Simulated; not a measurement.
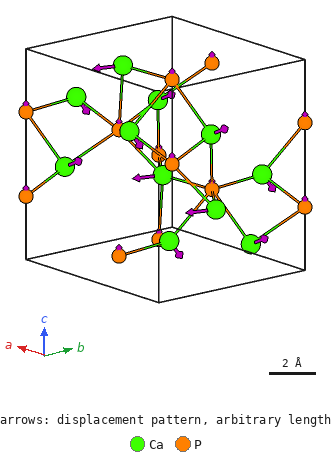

The lowest optical mode of crystalline Ca$_{3}$P$_{2}$ (a generated structure), space group R32 (No. 155), at the zone centre. Displacements are drawn as purple arrows; their common scale and sign are arbitrary. Style: ball-and-stick. Shown: the conventional cell (3 times the calculation's cell), from a free direction. Lengths and directions refer to the drawn axes.

Computed with DFT PBE, scalar-relativistic, plane waves, PAW.

Input file:
```yaml
crystal:
  lattice:
    - [3.5273130442, 2.0364951356, 3.4721166316]
    - [-3.5273130442, 2.0364951356, 3.4721166316]
    - [0.0, -4.0729902712, 3.4721166316]
  atoms:
    - { symbol: Ca, position: [0.2075033527, 0.7924966473, 0.5] }
    - { symbol: Ca, position: [0.5, 0.2075033527, 0.7924966473] }
    - { symbol: Ca, position: [0.7924966473, 0.5, 0.2075033527] }
    - { symbol: P, position: [0.2997336754, 0.2997336754, 0.2997336754] }
    - { symbol: P, position: [0.7002663246, 0.7002663246, 0.7002663246] }
basis:
  ecutwfc: 420
kpoints:
  mp_grid: { grid: [6, 6, 6] }
hamiltonian:
  xc: pbe
scf:
  occupations: { method: fixed }
output:
  eigenvalues: true
phonons:
  method: dfpt
  dielectric: true
  rigid_motions: translations
  eigenvectors: true
```

Run as
```bash
dft run input.yaml --threads 1 --pin off --max-ram 2560MiB --backend cpu --events-out ev --progress --plain --runs-dir out
```

Frequencies are those without the non-analytic (LO–TO) term.

**Is the structure stable against all modes at this point?**

Yes: this softest mode has a real frequency, and so have all others here. That speaks for this wave vector alone: the rest of the zone wasn't checked in this run. This is the A₂ mode at 107 cm⁻¹, the lowest optical level, infrared-active by symmetry. The kinetic energy is shared as Ca 95 %, P 5 %. Its infrared intensity is 0.42 (D/Å)²/amu.

Run time: the PBE phonon run behind this needed 5.6 min on one thread of Arm Neoverse V2, with a peak memory of 1.9 GiB. The host was shared, and the program was a development build.
